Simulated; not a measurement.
**Cd$_{4}$Te$_{3}$Se: density, localisation and related maps**

The calculation's input:

```
crystal:
  lattice:
    - [6.5151397, 0.0, 0.0]
    - [0.0, 6.5151397, 0.0]
    - [0.0, 0.0, 6.5151397]
  atoms:
    - { symbol: Cd, position: [0.258711, 0.741289, 0.258711] }
    - { symbol: Cd, position: [0.258711, 0.258711, 0.741289] }
    - { symbol: Cd, position: [0.741289, 0.741289, 0.741289] }
    - { symbol: Cd, position: [0.741289, 0.258711, 0.258711] }
    - { symbol: Te, position: [0.5, 0.0, 0.0] }
    - { symbol: Te, position: [0.0, 0.0, 0.5] }
    - { symbol: Te, position: [0.0, 0.5, 0.0] }
    - { symbol: Se, position: [0.5, 0.5, 0.5] }
basis:
  ecutwfc: 420
kpoints:
  mp_grid: { grid: [6, 6, 6] }
hamiltonian:
  xc: pbe
scf:
  occupations: { method: fixed }
output:
  forces: true
  stress: true
  eigenvalues: true
  write_density: true
  write_potential: true
  elf: true
  volumetric_format: npy
relax:
  adjacent_minimum: "off"
  f_tol: 0.001
  max_steps: 60
  cell: { stress_tol: 0.01 }
```

Command:

```sh
dft run input.yaml --threads 4 --pin off --max-ram 8192MiB --backend cpu --events-out ev --progress --plain --runs-dir out
```

Below, planes, directions and counts refer to the conventional cell (a = 6.51 Å, b = 6.51 Å, c = 6.51 Å, α = 90.00°, β = 90.00°, γ = 90.00°).

Space group P-43m; a structure generated by program, which may or may not match a known phase.

Theory: DFT PBE, scalar-relativistic, plane waves, PAW.

In a PAW calculation such maps are meaningful between the atoms, not at the nuclei.

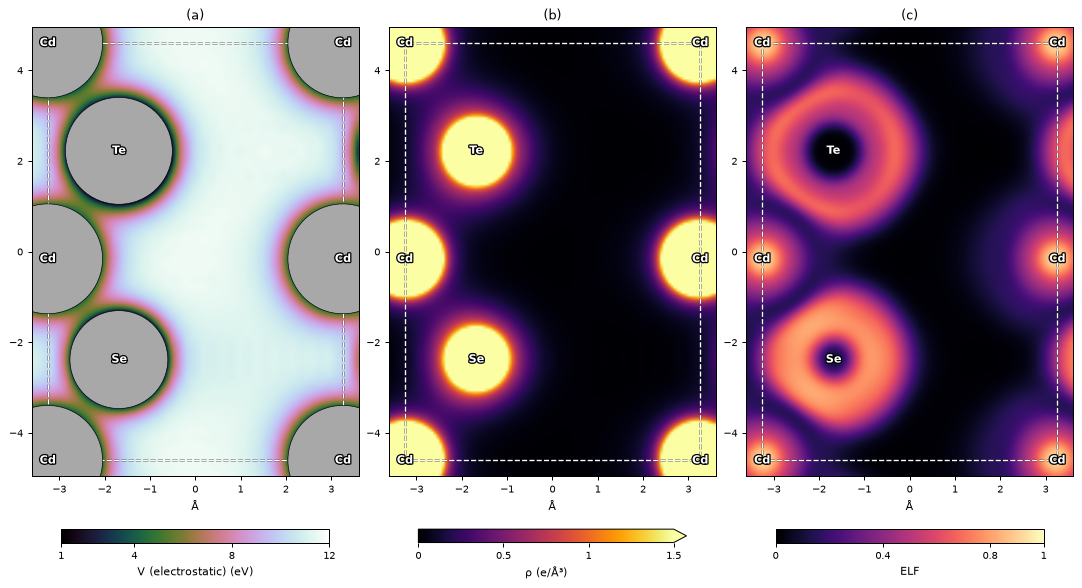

Figure 1. (a) electrostatic potential (local pseudopotential plus Hartree) felt by an electron; (b) valence electron density; (c) ELF on the (110) plane of the conventional cell. Grey discs cover the atomic cores in the potential map.

> What does the map show?

The plane passes through Cd, Te and Se nuclei.
Cd–Se (2.72 Å): ρ at the midpoint is about 0.33 e/Å³; the ELF is about 0.40 at the midpoint and 0.15 at its lowest between the atoms.
Cd–Te (2.85 Å): ρ at the midpoint is about 0.33 e/Å³; the ELF is about 0.50 at the midpoint and 0.15 at its lowest between the atoms.
The density dies away to nearly zero in the voids.
The features right at Cd lie inside the PAW spheres, where the map follows smoothed inner orbitals and isn't to be read closely.
Outside the cores the potential energy rises away from the atoms and is highest about 2.7 Å from the nearest atoms; its zero is arbitrary.

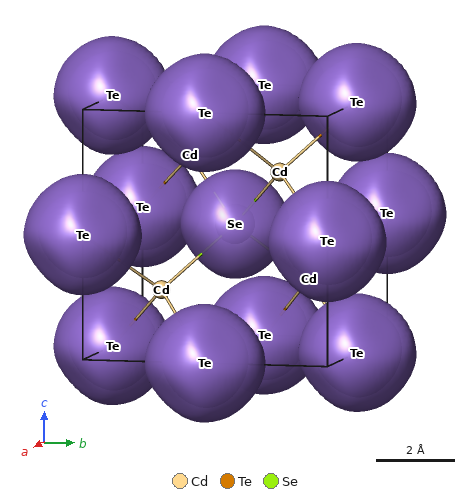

Figure 2. Isosurface of the ELF at 0.6 (purple), seen slightly off an axis. Only the valence region is drawn (cores and ρ < 0.01 e/Å³ removed). Sticks mark near contacts.

> Describe the localisation domains.

At this value the surface marks out one region wrapped around Se (its valence shell) and three regions wrapped around Te (the valence shell of each), counted in one cell of 8 atoms. Any copies at cell faces, edges or corners count once.

> Metal or insulator at this level of theory?

It is gapped, with a Kohn–Sham gap of 0.48 eV at the computed k-points (the band edges may lie off the mesh, which would make the gap smaller).

A run of the PBE cell relaxation behind this (8 atoms in its input) took 24 s of wall time on 4 threads of Intel Xeon 6975P-C (Granite Rapids), with a peak memory of 1.1 GiB. The host was shared with other jobs. The program was a development build.
